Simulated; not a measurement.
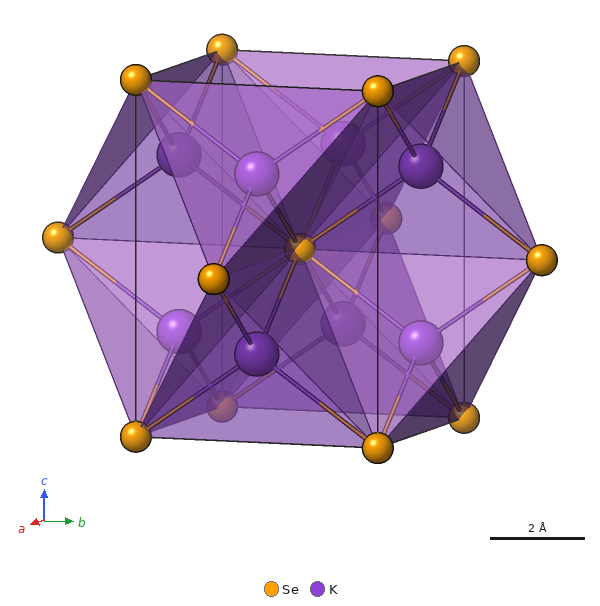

Figure 1. The structure as given in the input (polyhedral view of the cell 2 times as large as that of the calculation, set on its symmetry axes, seen slightly off an axis; polyhedra are completed across the faces of the cell). An atom can appear more than once, as a periodic image.

# Band-structure calculation of K2Se

The run: band-structure calculation of K2Se (Immm, 3 atoms in the cell). Method and program: DFT, PBE, plane waves, PAW, no spin polarisation.

The structure was built on a prototype by a generator. The geometry comes from this level: r2SCAN (a point of a series of strains). It belongs to a series of runs on one base structure; here: shear_xy strain +2.5%.

Log
```
scf.n_extra_bands = 4 over 17 filled bands (N_el = 34.0): the run solves 21 bands
Engine: dft, aarch64-unknown-linux-gnu
Pseudopotentials: kind: paw
Pseudopotential: Se, paw, valence charge 16, recommended cutoff 420 eV (normal), Se.paw
Pseudopotential: K, paw, valence charge 9, recommended cutoff 420 eV (normal), K.paw
Functional definition: PBE
  parameter kappa = 0.804
  parameter beta = 0.06672455060314922
  exchange = pbe_x(kappa = kappa, mu = beta*pi^2/3)
  correlation = pbe_c(beta = beta)
Crystal: 3 atoms, lattice volume = 113.273 Å³
Basis set: ecut = 420 eV, 2201 PW (Γ), exchange–correlation on 80×80×80 points (8 copies of the dense FFT grid, shifted against one another)
Bands: 21, of which v1, the nominal top of the filled ones, is band 17 counted from 1 (16 counted from 0)
Symmetry: 8 space group operations
Space group: Immm (ITA 71), of the structure as read, at distance tolerance 4.8e-5 Å
k-points: 46 of 216
Non-local potential: Se, projectors of the file, l = 0: 2, l = 1: 2, l = 2: 3, l = 3: 1
Non-local potential: K, projectors of the file, l = 0: 3, l = 1: 2, l = 2: 2
PAW form: soft (Blöchl's): semilocal exchange-correlation on the pseudo side does not see the compensation charge
PAW one-centre angular grid: Se, 590 points (default); XC on 64 Gauss nodes
PAW one-centre angular grid: K, 110 points (default); XC on 64 Gauss nodes
Initial density: superposition of atomic densities (neutral atoms: chi_scale 0, normalization atom), corrected by the library's trained network
Initial wavefunctions: pseudopotential atomic-orbital guess
Functional: x = pbe(κ = 0.804, μ = 0.2195149727645171), c = pbe(β = 0.06672455060314922)
SCF iter   1: F=—  HF=-8547.970520 eV  |F-HF|=—  |Δ(HF+E_count)|=         —  Δρ=5.11e-4  dr2=4.06e-4  ethr=1.77e-3  ⟨swp⟩=6.6  Hψ=4883  notcnv=0
preconditioner: auto → none  [insulator: Δε(μ)=2.141 eV  Ē_g=13.919 eV  σ=0.020 eV  W_gap=1.00  n_scr=14 (ndim 8)  ℏωp=15.6 eV  f_vac=0.194  D(μ)=0.00/eV (n_scr^D=0)  ε∞_Penn≈2.3]
SCF iter   2: F=—  HF=-8547.969312 eV  |F-HF|=—  |Δ(HF+E_count)|=   1.21e-3  Δρ=2.60e-4  dr2=1.37e-4  ethr=1.19e-6  ⟨swp⟩=2.0  Hψ=2068  notcnv=0
SCF iter   3: F=—  HF=-8547.969296 eV  |F-HF|=—  |Δ(HF+E_count)|=   1.61e-5  Δρ=1.05e-4  dr2=1.15e-5  ethr=4.03e-7  ⟨swp⟩=2.0  Hψ=1155  notcnv=0
SCF iter   4: F=—  HF=-8547.969335 eV  |F-HF|=—  |Δ(HF+E_count)|=   3.95e-5  Δρ=4.91e-5  dr2=2.50e-6  ethr=3.40e-8  ⟨swp⟩=2.0  Hψ=1575  notcnv=0
SCF iter   5: F=—  HF=-8547.969335 eV  |F-HF|=—  |Δ(HF+E_count)|=   3.44e-7  Δρ=2.39e-5  dr2=6.28e-7  ethr=7.35e-9  ⟨swp⟩=2.0  Hψ=1720  notcnv=0
SCF iter   6: F=-8547.969335 eV  HF=-8547.969335 eV  |F-HF|=1.19e-8  |Δ(HF+E_count)|=   9.13e-8  Δρ=1.20e-6  dr2=2.96e-9  ethr=2.94e-10  ⟨swp⟩=6.0  Hψ=5859  notcnv=0
SCF 1 converged in 6 iterations: F = -8547.969335 eV  dr2 = 2.96e-9
  greatest PAW one-centre occupation: 1.000 electrons in one spin orbital (limit 2), on the Se atom at site 0 (counted from 0), in its partial waves of l = 2
NSCF: frozen V_eff on 7 k-points
SCF converged after 6 iterations
Free energy (F): -8547.969335 eV
Harris-Foulkes:  -8547.969335 eV  (|F-HF|=1.19e-8)
Internal energy: -8547.969335 eV  (E = F + TS)
E sigma→0 (E₀):  -8547.969335 eV
Fermi energy:    3.927151 eV
--- Per-component energies (eV) ---
  E_band       = -645.497759
  E_kinetic    = 627.979883
  E_local      = -4284.628953  (includes V_loc(G=0)·N_el)
  E_nonlocal   = -570.574119
  E_hartree    = 1924.919896
  E_xc         = -375.647158
  E_vxc        = -429.411812  (∫ρ·V_xc dr)
  E_paw        = -3474.973706  (= ΣΔE_a)
  E_vpaw       = 161.296789  (= ΣTr[D̂ρ^β])
  E_aug_tail   = -0.000589  (compensation charges beyond the density's cutoff)
  E_ewald      = -2395.044589
  E_smearing   = -0.000000  (= −TS)
  E_closure    = 0.000000  (closes the sum)
  Σ components = -8547.969335   (vs F -8547.969335, Δ=0.00e0)
--- Forces (eV/Å), atoms counted from 1 ---
  atom   1  Se     0.00000000     0.00000000     0.00000000
  atom   2  K     -0.00000000     0.00000000     0.00256682
  atom   3  K      0.00000000    -0.00000000    -0.00256682
  max |Σ_I F_I| component: 2.60e-18 eV/Å
--- Stress (GPa, compression-positive) ---
        0.428637      -0.192889      -0.000000
       -0.192889       0.428637       0.000000
       -0.000000       0.000000       0.431705
  P = ⅓ Tr σ = 0.4297 GPa (4.297 kbar)
--- Band table (eV; the first three rows and the last of 46) ---
  k-point 0: bands = ["-42.0258", "-42.0255", "-42.0236", "-42.0230", "-42.0222", "-26.5342", "-26.4801", "-10.1135", "-10.1105", "-10.1054", "-9.9356", "-9.9325", "-9.9303", "-7.2101", "2.6552", "2.6762", "2.6992", "4.9569", "8.1313", "8.1346", "10.0873"]
  k-point 1: bands = ["-42.0258", "-42.0255", "-42.0236", "-42.0230", "-42.0222", "-26.5305", "-26.4836", "-10.1081", "-10.1009", "-10.0954", "-9.9631", "-9.9483", "-9.9447", "-7.1683", "2.4569", "2.6964", "2.7232", "5.5074", "8.1373", "8.1717", "9.5056"]
  k-point 2: bands = ["-42.0258", "-42.0255", "-42.0236", "-42.0230", "-42.0222", "-26.5203", "-26.4932", "-10.1035", "-10.0716", "-10.0670", "-10.0192", "-9.9819", "-9.9791", "-7.0888", "2.2143", "2.7507", "2.7714", "6.5259", "8.2163", "8.3127", "8.4170"]
  k-point 45: bands = ["-42.0258", "-42.0255", "-42.0236", "-42.0230", "-42.0222", "-26.5152", "-26.4974", "-10.2686", "-10.1589", "-10.1502", "-9.9078", "-9.9031", "-9.8824", "-7.0097", "2.0535", "2.7860", "2.8342", "6.1816", "7.7613", "9.2085", "9.3364"]
```

File bands.tsv
```
# k_distance	band_0	band_1	band_2	band_3	band_4	band_5	band_6	band_7	band_8	band_9	band_10	band_11	band_12	band_13	band_14	band_15	band_16	band_17	band_18	band_19	band_20
# fermi_ev = 3.927151
# lock_threshold_ev = 1e-6
# [0, 0, 0] at k_distance = 0.000000
# [0.5, 0, 0.5] at k_distance = 0.818209
# [0.625, 0.25, 0.625] at k_distance = 1.107455
# [0.375, 0.375, 0.75] at k_distance = 1.612642
# [0.5, 0.5, 0.5] at k_distance = 2.111520
# [0.5, 0.25, 0.75] at k_distance = 2.690013
# [0.5, 0.5, 0] at k_distance = 3.910361
# levels_relative_to = fermi_ev
# free_energy_ev = -8547.969335
# largest_residual_norms_ev = 3.039e-4 2.585e-4 2.708e-4 2.298e-4 4.163e-4 1.184e-3 9.394e-4 1.849e-4 2.516e-4 1.076e-3 1.808e-4 1.083e-3 9.133e-4 3.272e-4 1.231e-3 1.638e-3 1.614e-3 1.161e-3 7.706e-4 8.660e-4 1.080e-3
0.000000	-45.952956	-45.952672	-45.950777	-45.950195	-45.949390	-30.461366	-30.407273	-14.040683	-14.037630	-14.032552	-13.862765	-13.859621	-13.857500	-11.137205	-1.271916	-1.250997	-1.227951	1.029714	4.204181	4.207480	6.160124
0.818209	-45.952957	-45.952670	-45.950778	-45.950195	-45.949390	-30.442468	-30.424392	-14.195127	-14.082311	-14.081607	-13.832933	-13.832226	-13.810039	-10.936749	-1.873455	-1.117902	-1.117901	2.255867	3.832379	5.272977	5.410672
1.107455	-45.952956	-45.952671	-45.950778	-45.950195	-45.949390	-30.437296	-30.429636	-14.175110	-14.062246	-14.050050	-13.869602	-13.862904	-13.816779	-10.939235	-1.681362	-1.345071	-1.121746	2.507463	4.027658	5.002161	5.251654
1.612642	-45.952955	-45.952672	-45.950777	-45.950195	-45.949391	-30.437128	-30.429856	-14.177103	-14.063171	-14.046366	-13.867623	-13.864417	-13.816278	-10.940187	-1.685723	-1.358424	-1.099862	2.499850	4.027952	4.990538	5.321403
2.111520	-45.952956	-45.952671	-45.950777	-45.950196	-45.949391	-30.434741	-30.432748	-14.034647	-13.971011	-13.961284	-13.955821	-13.950079	-13.941927	-10.978040	-1.788393	-1.149073	-1.131649	3.385183	3.583819	4.370134	4.503016
2.690013	-45.952955	-45.952672	-45.950778	-45.950195	-45.949391	-30.433524	-30.433376	-14.177755	-14.100680	-13.959404	-13.959223	-13.822135	-13.820104	-10.935601	-1.513011	-1.512941	-1.137338	2.498312	4.410907	4.412662	5.193287
3.910361	-45.952955	-45.952674	-45.950777	-45.950194	-45.949391	-30.442329	-30.424548	-14.195756	-14.086081	-14.077307	-13.834969	-13.830222	-13.809593	-10.936845	-1.873628	-1.141190	-1.092903	2.254432	3.834171	5.281341	5.409298
```

File rho_z.tsv
```
# z_ang	rho[e/angstrom^3]
# format = dft-planar-average/11
# lattice	0.048006232	3.840498535	3.840498535
# lattice	3.840498535	0.048006232	3.840498535
# lattice	3.888504767	3.888504767	0.000000000
# sites	3
# site	34	0.000000000	0.000000000	0.000000000
# site	19	1.944252383	1.944252383	1.901933402
# site	19	5.832757150	5.832757150	5.779063669
0.000000	8.154217e-1
0.137479	7.524733e-1
0.274959	6.046163e-1
0.412438	4.534734e-1
0.549918	3.529724e-1
0.687397	3.095760e-1
0.824876	3.047231e-1
0.962356	3.167627e-1
1.099835	3.293907e-1
1.237315	3.339600e-1
1.374794	3.284690e-1
1.512273	3.129835e-1
1.649753	2.864771e-1
1.787232	2.486979e-1
1.924712	2.027054e-1
2.062191	1.545872e-1
2.199670	1.112504e-1
2.337150	7.743333e-2
2.474629	5.447861e-2
2.612109	4.166062e-2
2.749588	3.762842e-2
2.887067	4.166062e-2
3.024547	5.447861e-2
3.162026	7.743333e-2
3.299506	1.112504e-1
3.436985	1.545872e-1
3.574465	2.027054e-1
3.711944	2.486979e-1
3.849423	2.864771e-1
3.986903	3.129835e-1
4.124382	3.284690e-1
4.261862	3.339600e-1
4.399341	3.293907e-1
4.536820	3.167627e-1
4.674300	3.047231e-1
4.811779	3.095760e-1
4.949259	3.529724e-1
5.086738	4.534734e-1
5.224217	6.046163e-1
5.361697	7.524733e-1
```

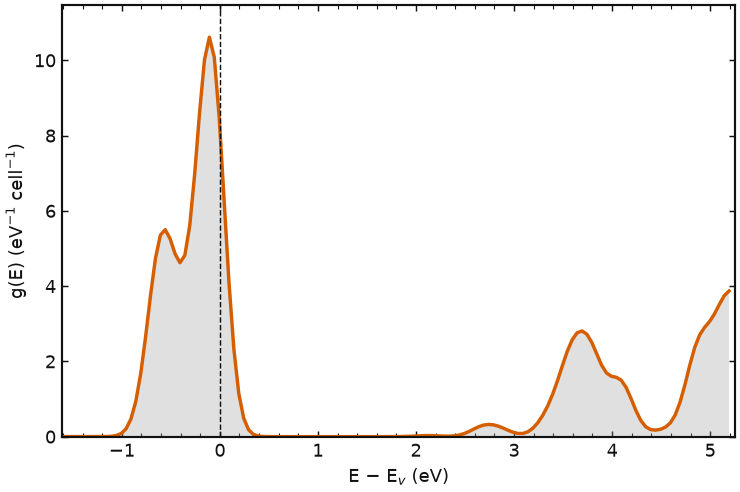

Figure 2. Density of states (the curve is built from the levels of the k mesh with Gaussians 0.3 eV wide, which also blur the band edges), with energies from the valence-band top. There is a gap of 2.12 eV on the k-point mesh. Small ripples come from the finite k-point mesh.

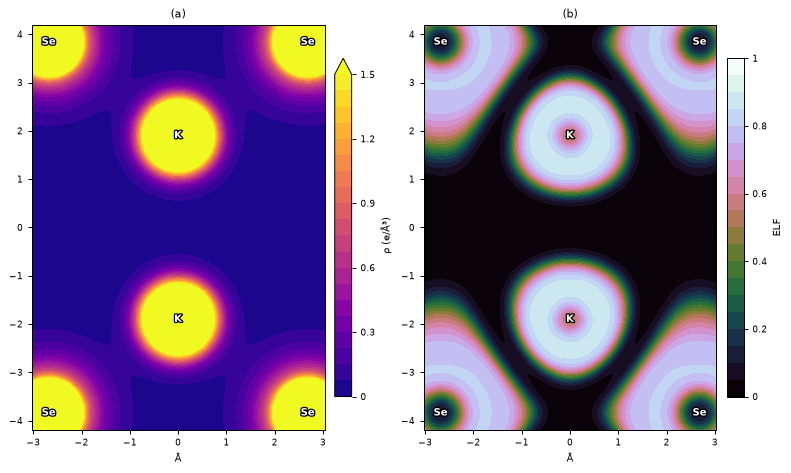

Figure 3. (a) valence charge density (pseudo); (b) electron localisation function on the (010) plane of the conventional cell. Atoms in the plane: Se and K. K–Se (3.31 Å): ρ is about 0.1 e/Å³ halfway, with its minimum of 0.09 e/Å³ about 1.5 Å from K; the ELF peaks at about 0.80 in the valence shell of Se, 0.9 Å from its nucleus, and drops to about 0.05 between the two atoms (a largely ionic contact). Away from the nuclei the density in this plane falls to 0.003 e/Å³ at its lowest. The strong features right at K lie inside the PAW spheres (semicore, d or f shells) and say nothing about bonding. The fields are those of the smooth PAW valence density.

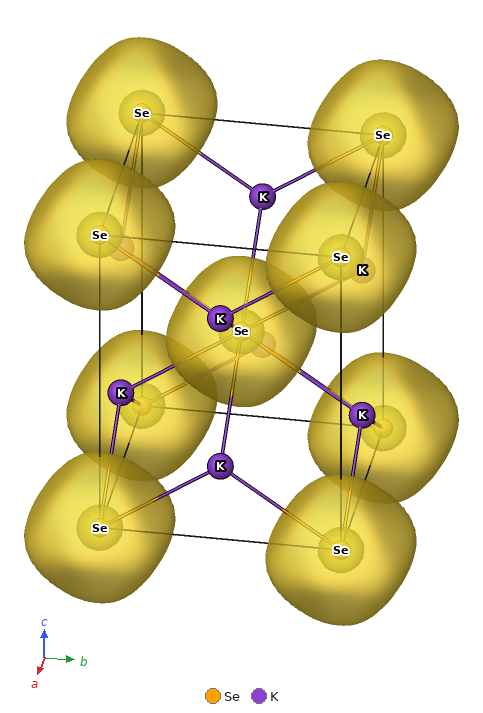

Figure 4. Isosurface of the ELF at 0.6 (yellow), seen at an oblique angle. Core shells and regions of very low density are left out. Sticks mark near contacts. The outline is the cell set on symmetry axes.

This output came from the following input.

The input
```yaml
crystal:
  lattice:
    - [0.0480062317, 3.8404985352, 3.8404985352]
    - [3.8404985352, 0.0480062317, 3.8404985352]
    - [3.8885047669, 3.8885047669, 0.0]
  atoms:
    - { symbol: Se, position: [0.0, 0.0, 0.0] }
    - { symbol: K, position: [0.2476154312, 0.2476154312, 0.2523845688] }
    - { symbol: K, position: [0.7523845688, 0.7523845688, 0.7476154312] }
kpoints:
  mp_grid: { grid: [6, 6, 6] }
  band_path:
    path:
      - [0.0, 0.0, 0.0]
      - [0.5, 0.0, 0.5]
      - [0.625, 0.25, 0.625]
      - [0.375, 0.375, 0.75]
      - [0.5, 0.5, 0.5]
      - [0.5, 0.25, 0.75]
      - [0.5, 0.5, 0.0]
    npoints: 1
hamiltonian:
  xc: pbe
scf:
  occupations: { method: fermi_dirac, width: 0.02 }
  n_extra_bands: 4
output:
  forces: true
  stress: true
  eigenvalues: true
  write_density: true
  write_potential: true
  elf: true
  volumetric_format: npy
```

Command:
```bash
dft run input.yaml --threads 4 --pin off --max-ram 4608MiB --backend cpu --events-out ev --progress --plain --runs-dir out
```

Summary

| quantity | value |
| --- | --- |
| outcome | converged |
| space group (tolerance 0.01 Å) | Immm (71) |
| electrons treated | 34 |
| free energy | −8547.9693 eV |
| Fermi energy | 3.927 eV |
| gap on the k-point mesh | 2.12 eV |
| pressure | 0.43 GPa |
| largest force (length of the vector) | 0.003 eV/Å |
| hardware | 4 threads of Arm Neoverse V2, 24 GiB of memory available, shared host |
| wall time | 2.2 s (CPU time 7.6 s) |
| peak memory | 0.44 GiB |
